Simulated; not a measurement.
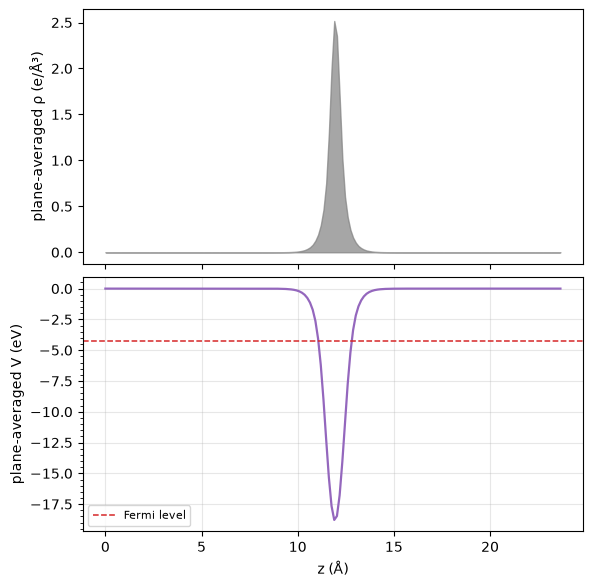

Figure 1: GaN (slab). Plane average of the electrostatic potential (local pseudopotential plus Hartree) felt by an electron and of the valence charge density (pseudo) across the slab.

The calculation used DFT PBEsol, scalar-relativistic, plane waves, PAW.

In a PAW calculation such maps are meaningful between the atoms, not at the nuclei.

The calculation's input:

```
crystal:
  lattice:
    - [3.1825416524, -2.924e-07, 0.0]
    - [-1.591270573, 2.7561620657, 0.0]
    - [0.0, 0.0, 23.8]
  atoms:
    - { symbol: Ga, position: [0.3333333333, 0.6666666667, 0.3781512605] }
    - { symbol: "N", position: [0.6666666667, 0.3333333333, 0.3781512605] }
  periodic: [true, true, false]
basis:
  ecutwfc: 420
kpoints:
  mp_grid: { grid: [12, 12, 1] }
hamiltonian:
  xc: pbesol
scf:
  occupations: { method: gaussian, width: 0.02 }
output:
  forces: true
  stress: true
  eigenvalues: true
  write_density: true
  write_potential: true
  elf: true
  volumetric_format: npy
relax:
  adjacent_minimum: "off"
  f_tol: 0.005
  max_steps: 80
  cell: { stress_2d_tol: 0.02 }
```

Launched as:

```sh
dft run input.yaml --threads 4 --pin off --max-ram 11264MiB --backend cpu --events-out ev --progress --plain --runs-dir out
```

How far above the Fermi level of the calculation is the vacuum level?

Answer. 4.2 eV. The slab has a gap, so where the Fermi level lies in it, or at its edge, is a convention, and this isn't a work function in the metallic sense.

How thick is the slab, and how wide the vacuum?

Answer. The outermost nuclei are 0.0 Å apart, in 1 atomic plane; the rest of the cell's height, 23.8 Å, is vacuum.

Run time: a run of the PBEsol cell relaxation behind this (2 atoms in its input) took 4.4 s (wall time) on 4 threads of Arm Neoverse V1, with a peak memory of 0.48 GiB. The host was shared, and the program was a development build.
